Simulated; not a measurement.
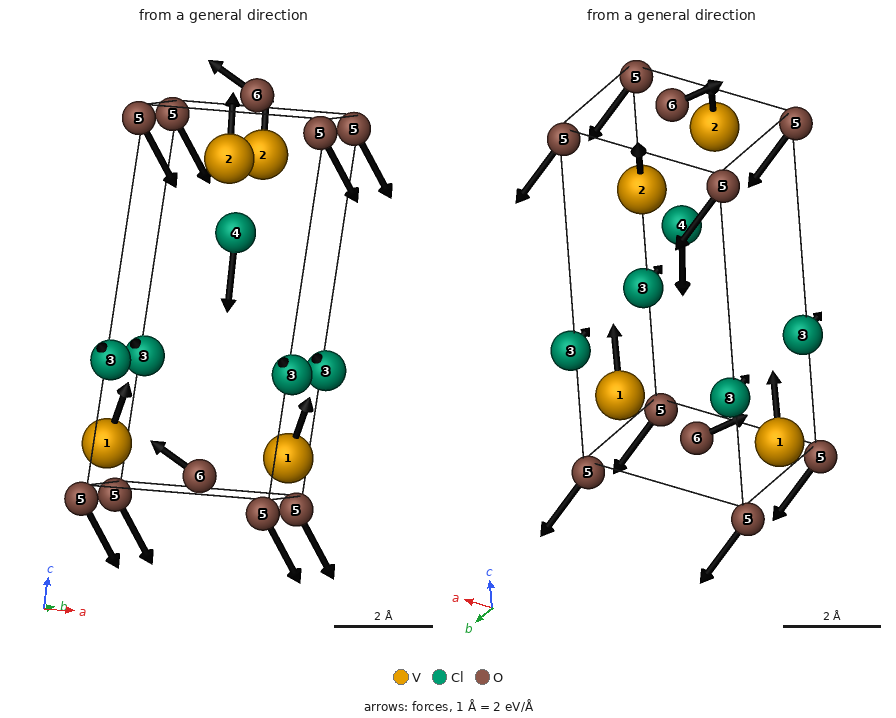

The figure gives a spheres-only picture of the atoms, viewed from two general directions. The outline marks the simulation cell. The arrows are the computed forces on the atoms.

System: VClO. Theory: DFT, PAW plane waves, PBE. Numerical settings: plane-wave cutoff 420 eV, a 5×6×3 k-point grid, Fermi-Dirac smearing of 0.1 eV, spinor wavefunctions.

> Are the forces small enough to call this converged?

No. The atoms still feel forces of up to about 2.8 eV/Å, far above a usual threshold of 0.01 to 0.03 eV/Å.

The geometry is that of a known structure type with the cell strained and the atoms shaken on purpose, without relaxation. An electronic-structure calculation with the program was run on it.

Time and hardware: the run behind this (6 atoms in its input) took 2 min of wall time on 2 threads (processor not recorded). The program was a development build.
